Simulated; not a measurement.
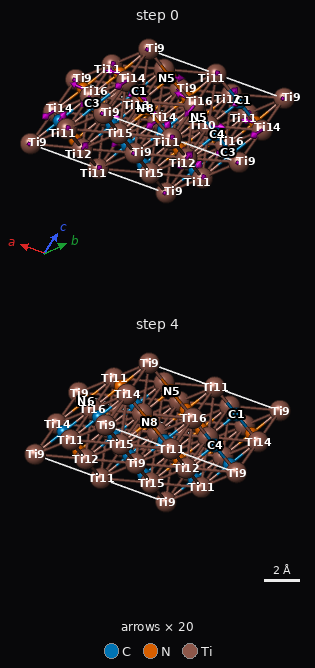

The structure of a crystal of Ti₂CN (a generated structure, set up in P1) (coarse preliminary run) before (top) and after (bottom) a relaxation, at one scale. The purple arrows give the displacements (the part carried along by the change of the cell is left out), 20 times their true length.

The picture is a ball-and-stick view of the conventional cell (2 times the calculation's cell), seen from a free direction. Lengths and directions refer to the drawn axes.

Case: elements placed on the rock salt lattice at random.

The calculation used DFT PBE, scalar-relativistic, plane waves, PAW.

The input:
```yaml
crystal:
  lattice:
    - [-4.4431, 4.4431, 0.0]
    - [-4.4431, 0.0, 4.4431]
    - [0.0, 4.4431, 4.4431]
  atoms:
    - { symbol: C, position: [0.7535029785, 0.7491778758, 0.744639594] }
    - { symbol: C, position: [0.2472788196, 0.7589768201, 0.7484169006] }
    - { symbol: C, position: [0.248713919, 0.2432698669, 0.7592484274] }
    - { symbol: C, position: [0.2497963429, 0.7505391524, 0.2479436669] }
    - { symbol: "N", position: [0.7497595802, 0.2501074911, 0.757472069] }
    - { symbol: "N", position: [0.7467970976, 0.7501059484, 0.2448673473] }
    - { symbol: "N", position: [0.749176116, 0.2500248815, 0.2428016863] }
    - { symbol: "N", position: [0.2536675671, 0.2522261297, 0.2506148178] }
    - { symbol: Ti, position: [0.0028348857, 0.9972587629, 0.9982014839] }
    - { symbol: Ti, position: [0.503103843, 0.0058594213, 0.0008616508] }
    - { symbol: Ti, position: [0.9983870839, 0.5003914873, 0.0009313901] }
    - { symbol: Ti, position: [0.9953307616, 0.9975177956, 0.5071632359] }
    - { symbol: Ti, position: [0.4949958221, 0.4982032457, 0.0063766217] }
    - { symbol: Ti, position: [0.5074873125, 0.0018995704, 0.4900139966] }
    - { symbol: Ti, position: [0.0001420825, 0.5002849884, 0.5006035204] }
    - { symbol: Ti, position: [0.5038178633, 0.493733064, 0.4969636191] }
  symmetry: { detect: false }
basis:
  ecutwfc: 420
kpoints:
  mp_grid: { grid: [3, 3, 3], shift: [0.0, 0.0, 0.0] }
hamiltonian:
  xc: pbe
scf:
  occupations: { method: gaussian, width: 0.1 }
  lower_state_search: "off"
output:
  forces: true
  stress: true
  eigenvalues: true
relax:
  adjacent_minimum: "off"
  f_tol: 0.04
  max_steps: 50
  cell: { stress_tol: 0.3 }
```

Command:
```bash
dft run input.yaml --threads 4 --pin off --max-ram 9216MiB --backend cpu --events-out ev --progress --plain --runs-dir out
```

Question: What changed between the two?

Answer: The energy falls by 97.5 meV per atom in 3 accepted moves (4 points after the start). The largest force component goes from 0.8 to 0.0031 eV/Å. Pressure: −22.17 GPa at the start and −0.21 GPa at the end. At 1 point the geometry stayed and the basis and grid were re-selected for the new cell (energy shift of 1.6 meV per atom at most each time). Ti14 moves most relative to the cell: 0.064 Å along [1 0 −3]. Largest moves by element: Ti 0.064 Å, C 0.050 Å, N 0.046 Å. The drawn cell changes as follows: a 10.883 → 10.512 Å (−3.4 %), b = c 6.283 → 6.069 Å (−3.4 %); the volume changes by −9.9 %. Some distances before and after: Ti10–Ti14 3.209 → 3.014 Å, Ti10–Ti13 3.198 → 3.014 Å, Ti12–Ti16 3.181 → 3.014 Å, C2–Ti16 2.296 → 2.138 Å. Bond angles that change, for instance: Ti14–C3–Ti16 86.7° → 90.4°, Ti9–C3–Ti10 92.8° → 89.6°, Ti10–N6–Ti15 177.3° → 180.0°. The space group (tolerance 0.01 Å) goes from P1 (No. 1) to Fd-3m (No. 227). The run took 21 s on 4 threads of Intel(R) Xeon(R) 6975P-C (Granite Rapids), on a shared host, peak memory 0.76 GiB.
